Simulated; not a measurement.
Single-point calculation, with input and output: AlP

- system: AlP (F-43m, 2 atoms in the cell)
- method: DFT, r2SCAN, plane waves, PAW, no spin polarisation

The structure was built on a prototype by a generator. The geometry comes from this level: r2SCAN. It belongs to a series of runs on one base structure; here: scf.occupations = methfessel_paxton 0.5. Figures and captions count atoms from 1; the log counts them from 0 in places.

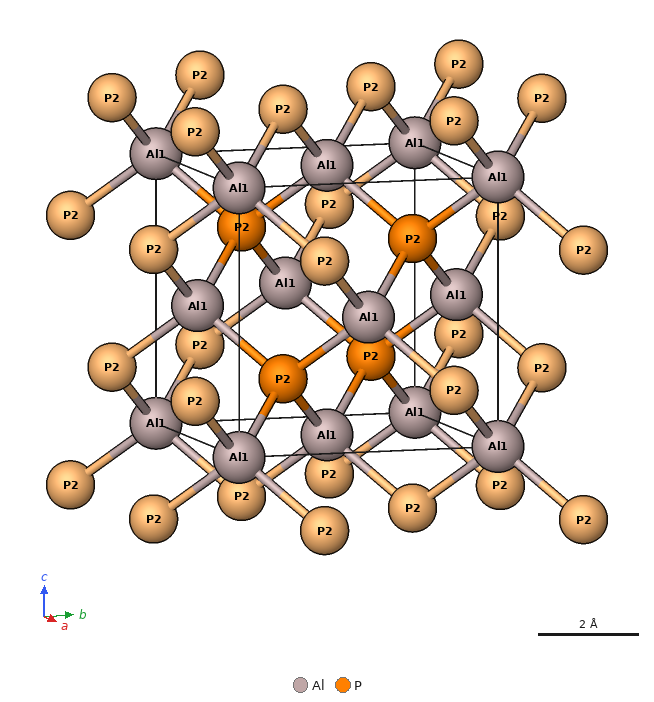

*The input geometry (ball-and-stick view of the cell 4 times as large as that of the calculation, set on its symmetry axes, seen slightly off an axis; neighbours outside the cell are drawn fainter; atoms are numbered from 1 in the order of the input). An atom can appear more than once, as a periodic image.*

Near neighbours in the periodic cell (some may lie outside the picture): Al has 4 P at 2.37 Å; P has 4 Al at 2.37 Å.

Input file:
```yaml
crystal:
  lattice:
    - [0.0, 2.7392572093, 2.7392572093]
    - [2.7392572093, 0.0, 2.7392572093]
    - [2.7392572093, 2.7392572093, 0.0]
  atoms:
    - { symbol: Al, position: [0.0, 0.0, 0.0] }
    - { symbol: P, position: [0.25, 0.25, 0.25] }
kpoints:
  mp_grid: { grid: [6, 6, 6] }
hamiltonian:
  xc: r2scan
scf:
  occupations: { method: methfessel_paxton, width: 0.5 }
  n_extra_bands: 4
output:
  forces: true
  stress: true
  eigenvalues: true
```

Run on 4 threads of Arm Neoverse N1, 54 GiB of memory available, shared host.

Run as:
```bash
dft run input.yaml --threads 4 --pin off --max-ram 3686MiB --backend cpu --events-out ev --progress --plain --runs-dir out
```

Log:
```
scf.n_extra_bands = 4 over 4 filled bands (N_el = 8.0): the run solves 8 bands
Engine: dft, aarch64-unknown-linux-gnu
Pseudopotentials: kind: paw
Pseudopotential: Al, paw, valence charge 3, recommended cutoff 500 eV (meta_gga), Al.paw
Pseudopotential: P, paw, valence charge 5, recommended cutoff 500 eV (meta_gga), P.paw
Functional definition: r2SCAN
  parameter k0 = 0.174
  parameter k1 = 0.065
  parameter a1 = 4.9479
  exchange = r2scan_x(k0 = k0, k1 = k1, a1 = a1)
  correlation = r2scan_c
Crystal: 2 atoms, lattice volume = 41.108 Å³
Basis set: ecut = 500 eV, 1037 PW (Γ), exchange–correlation on 120×120×120 points (64 copies of the dense FFT grid, shifted against one another)
Bands: 8, of which v1, the nominal top of the filled ones, is band 4 counted from 1 (3 counted from 0)
Symmetry: 24 space group operations
Space group: F-43m (ITA 216), of the structure as read, at distance tolerance 3.5e-5 Å
k-points: 16 of 216 (time reversal used)
Non-local potential: Al, projectors of the file, l = 0: 2, l = 1: 2, l = 2: 1
Non-local potential: P, projectors of the file, l = 0: 2, l = 1: 2, l = 2: 2
PAW form: soft (Blöchl's): semilocal exchange-correlation on the pseudo side does not see the compensation charge
PAW frozen core: Al, regenerated for the run's functional (the file was generated under x = pbe(κ = 0.804, μ = 0.2195149727645171), c = pbe(β = 0.06672455060314922))
PAW frozen core: P, regenerated for the run's functional (the file was generated under x = pbe(κ = 0.804, μ = 0.2195149727645171), c = pbe(β = 0.06672455060314922))
PAW one-centre angular grid: Al, 302 points (default); XC on 160 Gauss nodes
PAW one-centre angular grid: P, 302 points (default); XC on 160 Gauss nodes
Initial density: superposition of atomic densities (neutral atoms: chi_scale 0, normalization atom), corrected by the library's trained network
Initial wavefunctions: pseudopotential atomic-orbital guess
Functional: x = r2scan, c = r2scan; τ floored in thin density (d = 2e-4 eV/Å³)
SCF iter   1: F=—  HF=-1301.028890 eV  |F-HF|=—  |Δ(HF+E_count)|=         —  Δρ=2.89e-3  dr2=3.07e-3  dr2_τ=1.29e-2  ethr=1.77e-3  ⟨swp⟩=5.2  Hψ=1049  notcnv=0
preconditioner: auto → none  [insulator: Δε(μ)=1.872 eV  Ē_g=10.591 eV  σ=0.500 eV  W_gap=1.02  n_scr=8 (ndim 8)  ℏωp=16.4 eV  f_vac=0.000  D(μ)=-0.01/eV (n_scr^D=0)  ε∞_Penn≈3.4]
SCF iter   2: F=—  HF=-1301.059735 eV  |F-HF|=—  |Δ(HF+E_count)|=   3.08e-2  S|Δr|=    0.00e0  Δρ=1.95e-3  dr2=1.31e-3  dr2_τ=1.84e-5  ethr=3.84e-5  ⟨swp⟩=2.1  Hψ=322  notcnv=0
SCF iter   3: F=—  HF=-1301.059841 eV  |F-HF|=—  |Δ(HF+E_count)|=   1.06e-4  S|Δr|=    0.00e0  Δρ=7.91e-4  dr2=4.60e-4  dr2_τ=5.70e-6  ethr=1.63e-5  ⟨swp⟩=2.1  Hψ=194  notcnv=0
SCF iter   4: F=—  HF=-1301.059772 eV  |F-HF|=—  |Δ(HF+E_count)|=   6.97e-5  S|Δr|=    0.00e0  Δρ=1.64e-4  dr2=1.70e-5  dr2_τ=2.07e-7  ethr=5.75e-6  ⟨swp⟩=2.8  Hψ=191  notcnv=0
SCF iter   5: F=—  HF=-1301.059777 eV  |F-HF|=—  |Δ(HF+E_count)|=   5.49e-6  S|Δr|=    0.00e0  Δρ=2.79e-5  dr2=1.85e-7  dr2_τ=1.05e-8  ethr=2.12e-7  ⟨swp⟩=2.2  Hψ=199  notcnv=0
SCF iter   6: F=-1301.059777 eV  HF=-1301.059777 eV  |F-HF|=1.48e-9  |Δ(HF+E_count)|=   1.19e-7  S|Δr|=    0.00e0  Δρ=2.32e-6  dr2=1.29e-9  dr2_τ=1.01e-10  ethr=1.25e-9  ⟨swp⟩=7.2  Hψ=830  notcnv=0
WARN: on these k-points the computed levels leave a gap of 1.9242 eV at the electron count, 3.8 widths of the methfessel_paxton smearing (0.5000 eV); against the step filling of these same bands (every level under the gap full, every level over it empty) smearing changes F+E_penalty+E_count by +0.104 meV and its σ→0 estimate by -0.130 meV; at least one of the two is larger in size than the energy tolerance (0.100 meV). If the cell is an insulator that change is an error of the smearing: set scf.occupations.method: fixed, or narrow scf.occupations.width until neither of the two is larger in size than the energy tolerance (either can grow at first as the width narrows: go on narrowing). If it is a metal, the k-points are too few for this width: use a denser kpoints.mp_grid (more points in kpoints.list, where the deck types one)
SCF 1 converged in 6 iterations: F = -1301.059777 eV  dr2 = 1.29e-9
  greatest PAW one-centre occupation: 0.776 electrons in one spin orbital (limit 2), on the P atom at site 1 (counted from 0), in its partial waves of l = 0
SCF converged after 6 iterations
Stability not checked: this state was not tested for a lower state beside it, because cold or Methfessel-Paxton smearing, or corrected tetrahedra, fill the levels in a way that the test cannot read (fill_not_monotonic; see scf.lower_state_search)
Free energy (F): -1301.059777 eV
Harris-Foulkes:  -1301.059777 eV  (|F-HF|=1.48e-9)
Internal energy: -1301.060712 eV  (E = F + TS)
E sigma→0 (E₀):  -1301.060011 eV
Entropy (-TS):   0.000934 eV (0.467 meV/atom)
Fermi energy:    5.811535 eV
Step filling:    the computed levels leave a gap of 1.9242 eV = 3.8 smearing widths at the electron count; against every level under it full and every level over it empty, smearing changes F+E_penalty+E_count by +0.104 meV and its σ→0 estimate by -0.130 meV
--- Per-component energies (eV) ---
  E_band       = 1.740410
  E_kinetic    = 93.964159
  E_local      = -82.367204  (includes V_loc(G=0)·N_el)
  E_nonlocal   = 43.304968
  E_hartree    = 25.395767
  E_xc         = -95.657914
  E_vxc        = -96.670776  (∫ρ·V_xc dr)
  E_paw        = -1049.069278  (= ΣΔE_a)
  E_vpaw       = -11.357248  (= ΣTr[D̂ρ^β])
  E_aug_tail   = -0.000000  (compensation charges beyond the density's cutoff)
  E_vtau       = 4.075125  (kinetic-family band-sum trace: ∫τ·v_τ [+ j·A + Jᵃ·Aᵃ] dr)
  E_ewald      = -236.480259
  E_core_change = -0.150950  (= ΣΔE_core)
  E_smearing   = 0.000934  (= −TS)
  E_closure    = -0.000000  (closes the sum)
  Σ components = -1301.059777   (vs F -1301.059777, Δ=0.00e0)
--- Forces (eV/Å), atoms counted from 1 ---
  atom   1  Al     0.00000000    -0.00000000    -0.00000000
  atom   2  P     -0.00000000    -0.00000000     0.00000000
  max |Σ_I F_I| component: 1.11e-16 eV/Å
--- Stress (GPa, compression-positive) ---
        0.039631      -0.000000      -0.000000
       -0.000000       0.039631       0.000000
        0.000000       0.000000       0.039631
  P = ⅓ Tr σ = 0.0396 GPa (0.396 kbar)
--- Band table (eV; the first three rows and the last of 16) ---
  k-point 0: bands = ["-7.1436", "4.7915", "4.7915", "4.7915", "8.6994", "9.7365", "9.7365", "9.7365"]
  k-point 1: bands = ["-6.8310", "2.9202", "4.5433", "4.5433", "8.9087", "10.1876", "10.1876", "10.9825"]
  k-point 2: bands = ["-6.0204", "0.3831", "4.1588", "4.1588", "8.3143", "10.2355", "10.2355", "13.3590"]
  k-point 15: bands = ["-4.7081", "-0.3299", "1.8192", "2.0839", "8.4730", "9.5122", "13.0170", "13.3344"]
```

Key numbers:

| quantity | value |
| --- | --- |
| outcome | converged |
| space group (tolerance 0.01 Å) | F-43m (216) |
| electrons treated | 8 |
| free energy | −1301.0598 eV |
| Fermi energy | 5.812 eV |
| band gap | 1.92 eV |
| pressure | 0.04 GPa |
| largest force (length of the vector) | under 0.001 eV/Å |
| wall time | 1.4 s (CPU time 3.9 s) |
| peak memory | 0.39 GiB |

Remarks:

Settings chosen away from the usual ones: scf.occupations = methfessel_paxton 0.5.
